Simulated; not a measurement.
**What a change does: single-point calculation on Ga3N**

System: Ga3N (4 atoms in the cell).
Method of run A: DFT PBE, scalar-relativistic, plane waves, PAW, spin-polarised.

The structure was made by swapping elements on the sites of another compound; it need not be a known phase. Text and figures count atoms from 1; the logs count them from 0 in places.

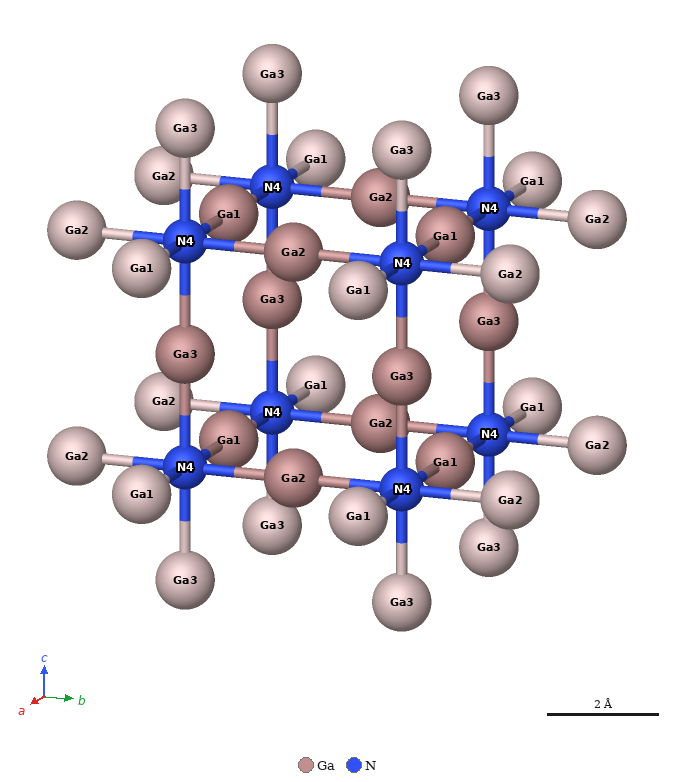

Figure 1. The input geometry (ball-and-stick view of the cell of the calculation, seen slightly off an axis; neighbours outside the cell are drawn fainter; atoms are numbered from 1 in the order of the input).

## Input file, run A
```yaml
crystal:
  lattice:
    - [4.2266666887, 0.0, 0.0]
    - [0.0, 4.2266666887, 0.0]
    - [0.0, 0.0, 4.2266666887]
  atoms:
    - { symbol: Ga, position: [0.5, 0.0, 0.0] }
    - { symbol: Ga, position: [0.0, 0.5, 0.0] }
    - { symbol: Ga, position: [0.0, 0.0, 0.5] }
    - { symbol: "N", position: [0.0, 0.0, 0.0], spin: 1.0 }
basis:
  ecutwfc: 420
kpoints:
  mp_grid: { grid: [4, 4, 4] }
hamiltonian:
  xc: pbe
scf:
  occupations: { method: gaussian, width: 0.1 }
  lower_state_search: "off"
output:
  forces: true
  stress: true
  eigenvalues: true
  populations: true
magnetization:
  spin_polarized: true
```

Command:
```bash
dft run input.yaml --threads 1 --pin off --max-ram 2560MiB --backend cpu --events-out ev --progress --plain --runs-dir out
```

Hardware: 1 thread of Intel Xeon (Granite Rapids), 192 GiB of memory available, shared host.

## Output, shortened to warnings, some set-up lines, iterations and results (run A)
```
WARN: the starting moments were not kept: the SCF closed with an absolute magnetisation of 2.4e-6 μB, where they sum to 1 μB in size (1 site). That is at most 0.1 of that sum. Measured as dr2_m measures the in/out step, that magnetisation stands 5.3e-13 eV from none, at or under the dr2_threshold of 1.0e-7 eV: it is no larger than a step whose dr2_m would equal this threshold. The system may hold …
Basis set: ecut = 420 eV, 1419 PW (Γ), exchange–correlation on 60×60×60 points (8 copies of the dense FFT grid, shifted against one another)
Symmetry: 48 space group operations
k-points: 10 of 64
Initial density: superposition of atomic densities (chi_scale 0.1, normalization cell, long waves kept (reshape's long-wave potential 0.03 eV rms))
[...]
SCF iter   1: F=—  HF=-11729.782562 eV  |F-HF|=—  |Δ(HF+E_count)|=         —  Δρ=4.17e-2 (↑2.19e-2 ↓4.17e-2)  dr2=1.71e0  dr2_m=2.82e-1  M=0.127 μB ∫|m|=0.324 μB  β_m=0.30  …
SCF iter   2: F=—  HF=-11729.585982 eV  |F-HF|=—  |Δ(HF+E_count)|=   1.97e-1  Δρ=2.55e-2 (↑1.77e-2 ↓2.55e-2)  dr2=4.51e-1  dr2_m=1.70e-1  M=0.095 μB ∫|m|=0.265 μB  β_m=0.30  …
SCF iter   3: F=—  HF=-11729.532554 eV  |F-HF|=—  |Δ(HF+E_count)|=   5.34e-2  Δρ=1.51e-2 (↑1.51e-2 ↓1.21e-2)  dr2=5.41e-2  dr2_m=9.89e-2  M=0.104 μB ∫|m|=0.213 μB  β_m=0.30  …
SCF iter   4: F=—  HF=-11729.544551 eV  |F-HF|=—  |Δ(HF+E_count)|=   1.20e-2  Δρ=9.33e-3 (↑9.17e-3 ↓9.33e-3)  dr2=3.21e-3  dr2_m=5.85e-2  M=0.096 μB ∫|m|=0.176 μB  β_m=0.30  …
SCF iter   5: F=—  HF=-11729.561873 eV  |F-HF|=—  |Δ(HF+E_count)|=   1.73e-2  Δρ=7.24e-3 (↑7.24e-3 ↓7.22e-3)  dr2=1.42e-3  dr2_m=3.55e-2  M=0.094 μB ∫|m|=0.151 μB  β_m=0.30  …
[... 7 lines ...]
SCF iter  13: F=-11729.589388 eV  HF=-11729.589388 eV  |F-HF|=1.26e-8  |Δ(HF+E_count)|=   1.63e-7  Δρ=4.81e-6 (↑3.41e-6 ↓4.81e-6)  dr2=1.26e-8  dr2_m=9.25e-9  M=0.000 μB …
SCF iter  14: F=-11729.589388 eV  HF=-11729.589388 eV  |F-HF|=5.80e-9  |Δ(HF+E_count)|=   4.39e-8  Δρ=2.31e-6 (↑1.17e-6 ↓2.31e-6)  dr2=4.14e-9  dr2_m=1.31e-9  M=0.000 μB …
SCF iter  15: F=-11729.589388 eV  HF=-11729.589388 eV  |F-HF|=6.15e-10  |Δ(HF+E_count)|=   1.69e-9  Δρ=4.19e-7 (↑4.18e-7 ↓4.19e-7)  dr2=7.03e-11  dr2_m=1.06e-10  M=0.000 μB …
SCF iter  16: F=-11729.589388 eV  HF=-11729.589388 eV  |F-HF|=1.09e-11  |Δ(HF+E_count)|=  9.50e-10  Δρ=7.36e-8 (↑7.36e-8 ↓5.43e-8)  dr2=3.18e-12  dr2_m=2.27e-12  M=-0.000 μB …
SCF 1 converged in 16 iterations: F = -11729.589388 eV  dr2 = 3.18e-12
SCF converged after 16 iterations
Magnetization: -0.0000 μB (22.0000 up, 22.0000 down)
Absolute magnetization: 0.0000 μB (∫|ρ↑−ρ↓|, with the PAW one-centre terms)
Spin contamination: 0.0000 ħ² per cell (⟨S²⟩ above its minimum at these occupations)
Per-site moments (μB) at R_I (Å): [(-1.5644642285272392e-7, 0.8717500045443749), (-1.5644642293744817e-7, 0.8717500045443749), (-1.564464228075218e-7, 0.8717500045443749), (-3.749130403065507e-7, 0.8717500045443749)]
Free energy (F): -11729.589388 eV
Harris-Foulkes:  -11729.589388 eV  (|F-HF|=1.09e-11)
Internal energy: -11729.579538 eV  (E = F + TS)
E sigma→0 (E₀):  -11729.584463 eV
Entropy (-TS):   -0.009850 eV (-2.462 meV/atom)
Fermi energy:    7.280846 eV
--- Per-component energies (eV) ---
  E_band       = -201.044582
  E_kinetic    = 473.019502
  E_local      = -6551.194834  (includes V_loc(G=0)·N_el)
  E_nonlocal   = 1319.088686
  E_hartree    = 3025.587964
  E_xc         = -265.946182
  E_vxc        = -247.917670  (∫ρ·V_xc dr)
  E_paw        = -6089.001133  (= ΣΔE_a)
  E_vpaw       = -1245.215896  (= ΣTr[D̂ρ^β])
  E_aug_tail   = -0.000325  (compensation charges beyond the density's cutoff)
  E_ewald      = -3641.133216
  E_smearing   = -0.009850  (= −TS)
  E_closure    = 0.000000  (closes the sum)
  Σ components = -11729.589388   (vs F -11729.589388, Δ=0.00e0)
--- Forces (eV/Å), atoms counted from 1 ---
  atom   1  Ga     0.00000000    -0.00000000     0.00000000
  atom   2  Ga     0.00000000     0.00000000     0.00000000
  atom   3  Ga     0.00000000    -0.00000000    -0.00000000
  atom   4  N     -0.00000000     0.00000000    -0.00000000
  max |Σ_I F_I| component: 3.30e-29 eV/Å
--- Stress (GPa, compression-positive) ---
        5.464486      -0.000000       0.000000
        0.000000       5.464486       0.000000
        0.000000       0.000000       5.464486
  P = ⅓ Tr σ = 5.4645 GPa (54.645 kbar)
--- Löwdin populations: 4 sites ---
  site symbol       q [e]    m [muB]
     0     Ga     12.7341    -0.0000
     1     Ga     12.7341    -0.0000
     2     Ga     12.7341    -0.0000
     3      N      5.6885    -0.0000
  spilling = 0.002484 (of n_electrons = 44.000000)
```

The input of run B differs as follows (lines with − go, lines with + come):
```diff
-    - { symbol: "N", position: [0.0, 0.0, 0.0], spin: 1.0 }
+    - { symbol: "N", position: [0.0, 0.0, 0.0] }
-  populations: true
-magnetization:
-  spin_polarized: true
```

How does run B compare with run A?

The energy is the same within 0.01 meV per atom. The SCF takes 6 iterations against 16. The two runs start from different initial densities, which also moves the count.

## Output, shortened to warnings, some set-up lines, iterations and results (run B)
```
Basis set: ecut = 420 eV, 1419 PW (Γ), exchange–correlation on 60×60×60 points (8 copies of the dense FFT grid, shifted against one another)
Symmetry: 48 space group operations
k-points: 10 of 64
Initial density: superposition of atomic densities (neutral atoms: chi_scale 0, normalization atom), corrected by the library's trained network
[...]
SCF iter   1: F=—  HF=-11729.590815 eV  |F-HF|=—  |Δ(HF+E_count)|=         —  Δρ=5.14e-3  dr2=1.20e-2  ethr=1.77e-3  ⟨swp⟩=5.7  Hψ=1006  notcnv=0
SCF iter   2: F=—  HF=-11729.591562 eV  |F-HF|=—  |Δ(HF+E_count)|=   7.46e-4  Δρ=2.80e-3  dr2=2.92e-3  ethr=2.72e-5  ⟨swp⟩=2.0  Hψ=590  notcnv=0  defer=3
SCF iter   3: F=—  HF=-11729.589937 eV  |F-HF|=—  |Δ(HF+E_count)|=   1.62e-3  Δρ=1.01e-3  dr2=5.53e-4  ethr=6.63e-6  ⟨swp⟩=2.0  Hψ=480  notcnv=0  defer=3
SCF iter   4: F=—  HF=-11729.589429 eV  |F-HF|=—  |Δ(HF+E_count)|=   5.08e-4  Δρ=2.74e-4  dr2=5.38e-5  ethr=1.26e-6  ⟨swp⟩=2.0  Hψ=461  notcnv=0  defer=3
SCF iter   5: F=—  HF=-11729.589388 eV  |F-HF|=—  |Δ(HF+E_count)|=   4.16e-5  Δρ=4.17e-5  dr2=1.21e-6  ethr=1.22e-7  ⟨swp⟩=2.0  Hψ=480  notcnv=0  defer=3
SCF iter   6: F=-11729.589388 eV  HF=-11729.589388 eV  |F-HF|=1.08e-9  |Δ(HF+E_count)|=   9.65e-8  Δρ=4.36e-6  dr2=1.51e-8  ethr=2.27e-10  ⟨swp⟩=5.8  Hψ=1336  notcnv=0
SCF 1 converged in 6 iterations: F = -11729.589388 eV  dr2 = 1.51e-8
SCF converged after 6 iterations
Free energy (F): -11729.589388 eV
Harris-Foulkes:  -11729.589388 eV  (|F-HF|=1.08e-9)
Internal energy: -11729.579538 eV  (E = F + TS)
E sigma→0 (E₀):  -11729.584463 eV
Entropy (-TS):   -0.009850 eV (-2.462 meV/atom)
Fermi energy:    7.280830 eV
--- Per-component energies (eV) ---
  E_band       = -201.041730
  E_kinetic    = 473.019989
  E_local      = -6551.190740  (includes V_loc(G=0)·N_el)
  E_nonlocal   = 1319.089113
  E_hartree    = 3025.584214
  E_xc         = -265.946378
  E_vxc        = -247.917936  (∫ρ·V_xc dr)
  E_paw        = -6089.002194  (= ΣΔE_a)
  E_vpaw       = -1245.214280  (= ΣTr[D̂ρ^β])
  E_aug_tail   = -0.000325  (compensation charges beyond the density's cutoff)
  E_ewald      = -3641.133216
  E_smearing   = -0.009850  (= −TS)
  E_closure    = -0.000000  (closes the sum)
  Σ components = -11729.589388   (vs F -11729.589388, Δ=0.00e0)
--- Forces (eV/Å), atoms counted from 1 ---
  atom   1  Ga     0.00000000    -0.00000000     0.00000000
  atom   2  Ga     0.00000000    -0.00000000    -0.00000000
  atom   3  Ga     0.00000000    -0.00000000     0.00000000
  atom   4  N     -0.00000000     0.00000000    -0.00000000
  max |Σ_I F_I| component: 2.11e-29 eV/Å
--- Stress (GPa, compression-positive) ---
        5.464510      -0.000000       0.000000
       -0.000000       5.464510       0.000000
        0.000000       0.000000       5.464510
  P = ⅓ Tr σ = 5.4645 GPa (54.645 kbar)
```

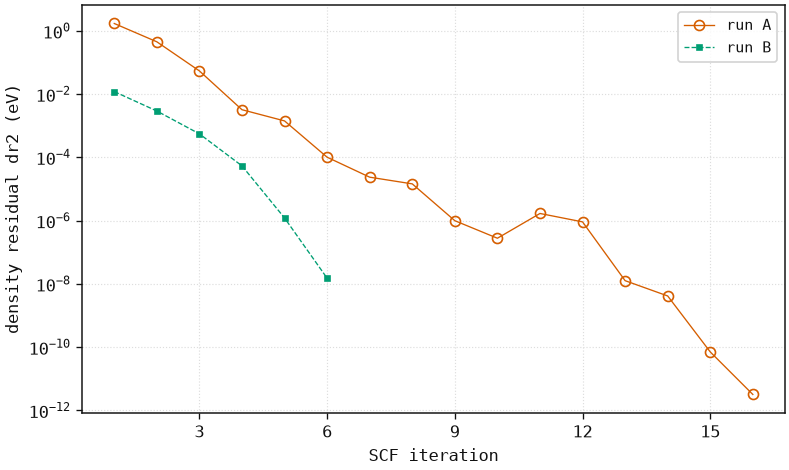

Figure 2. Convergence of the two runs: density residual dr2 against the SCF iteration. Run A takes 16 iterations in all, and run B takes 6.

## The two runs side by side

| quantity | run A | run B |
| --- | --- | --- |
| outcome | converged | converged |
| free energy per atom (eV) | −2932.3973 | −2932.3973 |
| energy per atom, smearing taken to zero (eV) | −2932.3961 | −2932.3961 |
| gap on the mesh (eV) | 0.00 | 0.00 |
| net moment of the cell (μB) | 0.00 | – |
| absolute moment of the cell (μB) | 0.00 | – |
| pressure (GPa) | 5.46 | 5.46 |
| largest force (eV/Å) | 0.000 | 0.000 |
| SCF iterations | 16 | 6 |
| irreducible k-points | 10 | 10 |
| plane waves at Γ | 1419 | 1419 |
| wall time (shared host) | 2.5 s | 0.78 s |

For both runs: The cell is under a pressure of 5.5 GPa at this level, so it is not at its volume of zero pressure. For run A: Warnings: starting moments were lost or changed.
